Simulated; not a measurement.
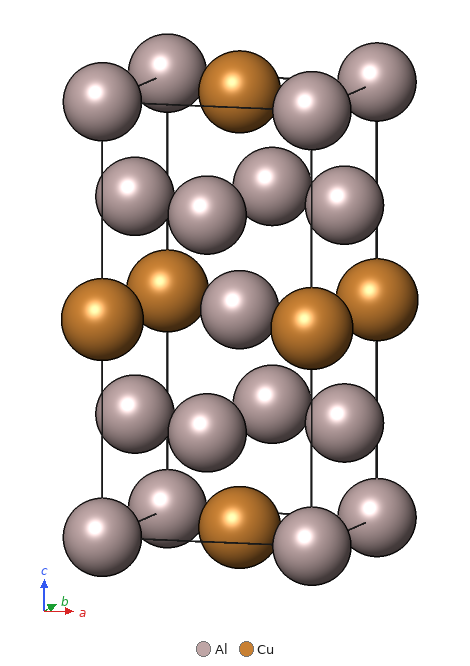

Shown here is a spheres-only view of the crystal, taken slightly off an axis. One conventional unit cell is framed, with atoms on its boundary repeated. Cell: a = 3.93 Å, b = 3.93 Å, c = 7.87 Å, α = 90.00°, β = 90.00°, γ = 90.00°.

It goes back to a structure type filled with these elements by a generator (whether the compound takes this form wasn't checked). Earlier steps of the study may have refined or changed the cell and positions. A calculation with the program used it as input.

Give a description of the structure.

It has the composition Al$_{3}$Cu. The structure has I4/mmm (No. 139) symmetry and a body-centred tetragonal lattice. It has 8 atoms to the cell (6 Al, 2 Cu). Each Al is bonded to eight Al and four Cu in a cuboctahedral arrangement (about 2.8 Å to Al, 2.8 Å to Cu). Around each Cu lie twelve Al in a cuboctahedral arrangement at about 2.8 Å.

Computational set-up: unnamed code, DFT PBE, scalar-relativistic, plane waves, PAW, a 420 eV plane-wave basis, k-points about 0.14 Å⁻¹ apart, Gaussian smearing of 0.1 eV, no spin polarisation.

What is the band gap, if any?

No gap: in this calculation bands cross the Fermi level.

What are the atomic charges by Bader's partition?

Al +0.20 to +0.29 e; Cu -0.79 e.

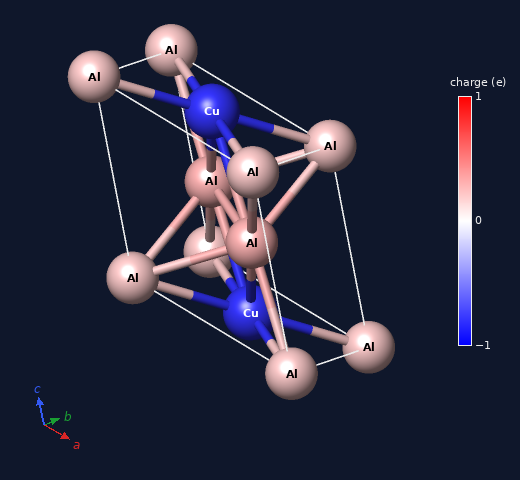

The atoms coloured by those charges. The run's cell of 4 atoms is drawn in a reduced setting, so axes and origin can differ from the first picture.

Does the calculation find this structure at rest?

Yes. All forces vanish to within 0.01 eV/Å. The pressure is 0.0 GPa, close to zero.

The PBE single point behind this (4 atoms in its input) needed 79 s on one thread of Intel Xeon Platinum 8488C (Sapphire Rapids), with a peak memory of 0.89 GiB. The command was `dft run input.yaml --threads 1 --pin off --max-ram 2560MiB --backend cpu --events-out ev --progress --plain --runs-dir out`. The host was shared, and the program was a development build.
